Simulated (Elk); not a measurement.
## ZnCu3: density-of-states calculation (part 2 of 2)

The same run, continued: ZnCu3 (defect cell, 4 atoms in the cell); DFT, LDA (Perdew-Wang), all-electron APW+lo, Dirac cores, scalar-relativistic bands, no spin polarisation (Elk 11.2.3 (patched build)); R·Gmax 7, 7×7×7 k-mesh. It belongs to a series of runs on one base structure; here: atom 1 (Cu) replaced by Zn.

Geometry of the input (Å; fractional positions):
```
3.6292  0.0000  0.0000
0.0000  3.6292  0.0000
0.0000  0.0000  3.6292
Zn 0.0000  0.0000  0.0000
Cu 0.5000  0.5000  0.0000
Cu 0.5000  0.0000  0.5000
Cu 0.0000  0.5000  0.5000
```

### INFO.OUT, continued
```
┌──────────────────┐
│ Loop number : 18 │
└──────────────────┘

Energies :
 Fermi                       :     0.25745076014512
 sum of occupied eigenvalues :     -3863.6501803257
 electron kinetic            :      6865.5918175543
 core electron kinetic       :      6096.0015723570
 Coulomb                     :     -13352.383884627
 Coulomb potential           :     -10379.565767182
 nuclear-nuclear             :     -1144.0543324083
 electron-nuclear            :     -14078.340526438
 Hartree                     :      1870.0109742197
 Madelung                    :     -8162.6010010359
 xc potential                :     -349.67623069761
 exchange                    :     -253.70934057791
 correlation                 :     -10.374779549233
 electron entropic           :    -0.11071146725677E-02
 total energy                :     -6750.8772943146

Charges :
 core                        :    48.00000000
 valence                     :    69.00000000
 interstitial                :    3.854316439
 muffin-tins (core leakage)
  species : 1 (Zn)
   atom 1                    :    28.87748608     (  0.1538732085E-03)
  species : 2 (Cu)
   atom 1                    :    28.08939916     (  0.2897619350E-03)
   atom 2                    :    28.08939916     (  0.2897619350E-03)
   atom 3                    :    28.08939916     (  0.2897619350E-03)
 total in muffin-tins        :    113.1456836
 total calculated charge     :    116.9982741
 total charge                :    117.0000000
 error                       :   0.1725867304E-02

RMS change in Kohn-Sham potential (target) :   0.3546468766E-07 (  0.1000000000E-05)
Absolute change in total energy (target)   :   0.4144100785E-05 (  0.1000000000E-04)

Convergence targets achieved

┌──────────────────┐
│ Loop number : 19 │
└──────────────────┘

Energies :
 Fermi                       :     0.25745070470289
 sum of occupied eigenvalues :     -3863.6501860314
 electron kinetic            :      6865.5918112333
 core electron kinetic       :      6096.0015702502
 Coulomb                     :     -13352.383883332
 Coulomb potential           :     -10379.565765713
 nuclear-nuclear             :     -1144.0543324083
 electron-nuclear            :     -14078.340525381
 Hartree                     :      1870.0109744573
 Madelung                    :     -8162.6010004755
 xc potential                :     -349.67623155123
 exchange                    :     -253.70934058702
 correlation                 :     -10.374779550651
 electron entropic           :    -0.11071146877473E-02
 total energy                :     -6750.8772993513

Charges :
 core                        :    48.00000000
 valence                     :    69.00000000
 interstitial                :    3.854316433
 muffin-tins (core leakage)
  species : 1 (Zn)
   atom 1                    :    28.87748611     (  0.1538732066E-03)
  species : 2 (Cu)
   atom 1                    :    28.08939915     (  0.2897619332E-03)
   atom 2                    :    28.08939915     (  0.2897619332E-03)
   atom 3                    :    28.08939915     (  0.2897619332E-03)
 total in muffin-tins        :    113.1456836
 total calculated charge     :    116.9982741
 total charge                :    117.0000000
 error                       :   0.1725867294E-02

┌──────────────────────────────┐
│ Self-consistent loop stopped │
└──────────────────────────────┘

Warning : core states of species 1 leak from the muffin-tin :   0.1538732066E-03

Warning : core states of species 2 leak from the muffin-tin :   0.2897619332E-03

Wrote STATE.OUT
```

### File EVALCORE.OUT
```
Species :    1 (Zn), atom :    1
 n =  1, l =  0, k =  1 :   -348.9246695
 n =  2, l =  0, k =  1 :   -42.10608065
 n =  2, l =  1, k =  1 :   -37.08284027
 n =  2, l =  1, k =  2 :   -36.20745260
 n =  3, l =  0, k =  1 :   -4.352562830

Species :    2 (Cu), atom :    1
 n =  1, l =  0, k =  1 :   -324.2116649
 n =  2, l =  0, k =  1 :   -38.63943468
 n =  2, l =  1, k =  1 :   -33.85276269
 n =  2, l =  1, k =  2 :   -33.10135535
 n =  3, l =  0, k =  1 :   -3.861805291

Species :    2 (Cu), atom :    2
 n =  1, l =  0, k =  1 :   -324.2116649
 n =  2, l =  0, k =  1 :   -38.63943468
 n =  2, l =  1, k =  1 :   -33.85276269
 n =  2, l =  1, k =  2 :   -33.10135535
 n =  3, l =  0, k =  1 :   -3.861805291

Species :    2 (Cu), atom :    3
 n =  1, l =  0, k =  1 :   -324.2116649
 n =  2, l =  0, k =  1 :   -38.63943468
 n =  2, l =  1, k =  1 :   -33.85276269
 n =  2, l =  1, k =  2 :   -33.10135535
 n =  3, l =  0, k =  1 :   -3.861805291
```

### File LINENGY.OUT
```
Species : 1 (Zn), atom : 1
 APW functions :
  l = 0, energy derivative = 0 :   0.1500000000
  l = 1, energy derivative = 0 :   0.1500000000
  l = 2, energy derivative = 0 :   0.1500000000
  l = 3, energy derivative = 0 :   0.1500000000
  l = 4, energy derivative = 0 :   0.1500000000
  l = 5, energy derivative = 0 :   0.1500000000
  l = 6, energy derivative = 0 :   0.1500000000
  l = 7, energy derivative = 0 :   0.1500000000
  l = 8, energy derivative = 0 :   0.1500000000
 local-orbital functions :
  l.o. = 1, l = 0, energy derivative = 0 :   0.1500000000
  l.o. = 1, l = 0, energy derivative = 1 :   0.1500000000
  l.o. = 2, l = 1, energy derivative = 0 :   0.1500000000
  l.o. = 2, l = 1, energy derivative = 1 :   0.1500000000
  l.o. = 3, l = 2, energy derivative = 0 :   0.1500000000
  l.o. = 3, l = 2, energy derivative = 1 :   0.1500000000
  l.o. = 4, l = 1, energy derivative = 0 :   0.1500000000
  l.o. = 4, l = 1, energy derivative = 0 :   -2.684904141
  l.o. = 5, l = 2, energy derivative = 0 :   0.1500000000
  l.o. = 5, l = 2, energy derivative = 0 :  -0.9679785658E-03
  l.o. = 6, l = 2, energy derivative = 0 :   0.1500000000
  l.o. = 6, l = 2, energy derivative = 1 :   0.1500000000
  l.o. = 6, l = 2, energy derivative = 2 :   0.1500000000

Species : 2 (Cu), atom : 1
 APW functions :
  l = 0, energy derivative = 0 :   0.1500000000
  l = 1, energy derivative = 0 :   0.1500000000
  l = 2, energy derivative = 0 :   0.1500000000
  l = 3, energy derivative = 0 :   0.1500000000
  l = 4, energy derivative = 0 :   0.1500000000
  l = 5, energy derivative = 0 :   0.1500000000
  l = 6, energy derivative = 0 :   0.1500000000
  l = 7, energy derivative = 0 :   0.1500000000
  l = 8, energy derivative = 0 :   0.1500000000
 local-orbital functions :
  l.o. = 1, l = 0, energy derivative = 0 :   0.1500000000
  l.o. = 1, l = 0, energy derivative = 1 :   0.1500000000
  l.o. = 2, l = 1, energy derivative = 0 :   0.1500000000
  l.o. = 2, l = 1, energy derivative = 1 :   0.1500000000
  l.o. = 3, l = 2, energy derivative = 0 :   0.1500000000
  l.o. = 3, l = 2, energy derivative = 1 :   0.1500000000
  l.o. = 4, l = 1, energy derivative = 0 :   0.1500000000
  l.o. = 4, l = 1, energy derivative = 0 :   -2.311701729
  l.o. = 5, l = 2, energy derivative = 0 :   0.1500000000
  l.o. = 5, l = 2, energy derivative = 0 :   0.1617649216
  l.o. = 6, l = 2, energy derivative = 0 :   0.1500000000
  l.o. = 6, l = 2, energy derivative = 1 :   0.1500000000
  l.o. = 6, l = 2, energy derivative = 2 :   0.1500000000

Species : 2 (Cu), atom : 2
 APW functions :
  l = 0, energy derivative = 0 :   0.1500000000
  l = 1, energy derivative = 0 :   0.1500000000
  l = 2, energy derivative = 0 :   0.1500000000
  l = 3, energy derivative = 0 :   0.1500000000
  l = 4, energy derivative = 0 :   0.1500000000
  l = 5, energy derivative = 0 :   0.1500000000
  l = 6, energy derivative = 0 :   0.1500000000
  l = 7, energy derivative = 0 :   0.1500000000
  l = 8, energy derivative = 0 :   0.1500000000
 local-orbital functions :
  l.o. = 1, l = 0, energy derivative = 0 :   0.1500000000
  l.o. = 1, l = 0, energy derivative = 1 :   0.1500000000
  l.o. = 2, l = 1, energy derivative = 0 :   0.1500000000
  l.o. = 2, l = 1, energy derivative = 1 :   0.1500000000
  l.o. = 3, l = 2, energy derivative = 0 :   0.1500000000
  l.o. = 3, l = 2, energy derivative = 1 :   0.1500000000
  l.o. = 4, l = 1, energy derivative = 0 :   0.1500000000
  l.o. = 4, l = 1, energy derivative = 0 :   -2.311701729
  l.o. = 5, l = 2, energy derivative = 0 :   0.1500000000
  l.o. = 5, l = 2, energy derivative = 0 :   0.1617649216
  l.o. = 6, l = 2, energy derivative = 0 :   0.1500000000
  l.o. = 6, l = 2, energy derivative = 1 :   0.1500000000
  l.o. = 6, l = 2, energy derivative = 2 :   0.1500000000

Species : 2 (Cu), atom : 3
 APW functions :
  l = 0, energy derivative = 0 :   0.1500000000
  l = 1, energy derivative = 0 :   0.1500000000
  l = 2, energy derivative = 0 :   0.1500000000
  l = 3, energy derivative = 0 :   0.1500000000
  l = 4, energy derivative = 0 :   0.1500000000
  l = 5, energy derivative = 0 :   0.1500000000
  l = 6, energy derivative = 0 :   0.1500000000
  l = 7, energy derivative = 0 :   0.1500000000
  l = 8, energy derivative = 0 :   0.1500000000
 local-orbital functions :
  l.o. = 1, l = 0, energy derivative = 0 :   0.1500000000
  l.o. = 1, l = 0, energy derivative = 1 :   0.1500000000
  l.o. = 2, l = 1, energy derivative = 0 :   0.1500000000
  l.o. = 2, l = 1, energy derivative = 1 :   0.1500000000
  l.o. = 3, l = 2, energy derivative = 0 :   0.1500000000
  l.o. = 3, l = 2, energy derivative = 1 :   0.1500000000
  l.o. = 4, l = 1, energy derivative = 0 :   0.1500000000
  l.o. = 4, l = 1, energy derivative = 0 :   -2.311701729
  l.o. = 5, l = 2, energy derivative = 0 :   0.1500000000
  l.o. = 5, l = 2, energy derivative = 0 :   0.1617649216
  l.o. = 6, l = 2, energy derivative = 0 :   0.1500000000
  l.o. = 6, l = 2, energy derivative = 1 :   0.1500000000
  l.o. = 6, l = 2, energy derivative = 2 :   0.1500000000
```

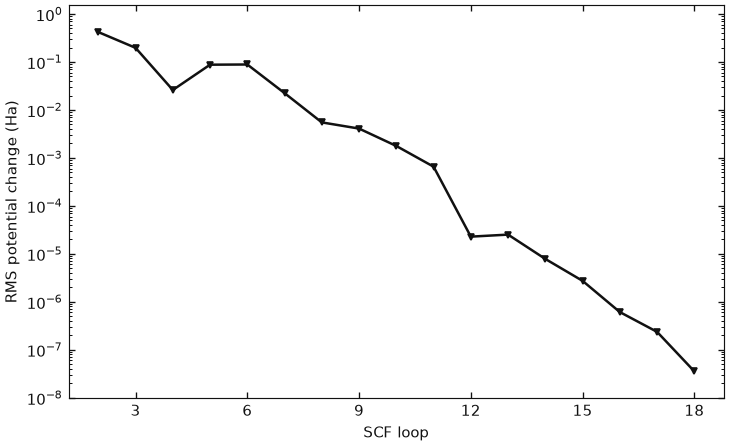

*Convergence of the self-consistent field: RMS potential change against the SCF loop.*

The residual comes down, with one marked jump up, by a factor of about 3, at step 5.

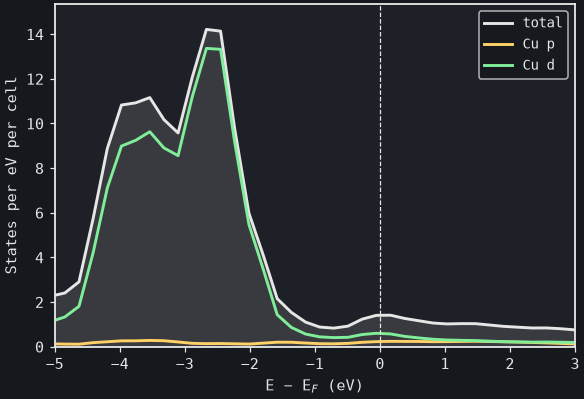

*Density of states (resolved by atom and angular momentum inside the muffin-tin spheres), with energies from the Fermi level.*

### Key numbers

| quantity | value |
| --- | --- |
| outcome | converged |
| total energy | −6750.877299 hartree |
| Fermi energy | 0.257451 hartree |
| wall time | 28 s |
| peak memory | 0.07 GiB |

The program warns: core states of species 1 leak from the muffin-tin; core states of species 2 leak from the muffin-tin.

Hardware used: one thread of Intel Xeon 6975P-C (Granite Rapids). The host was shared with other jobs.
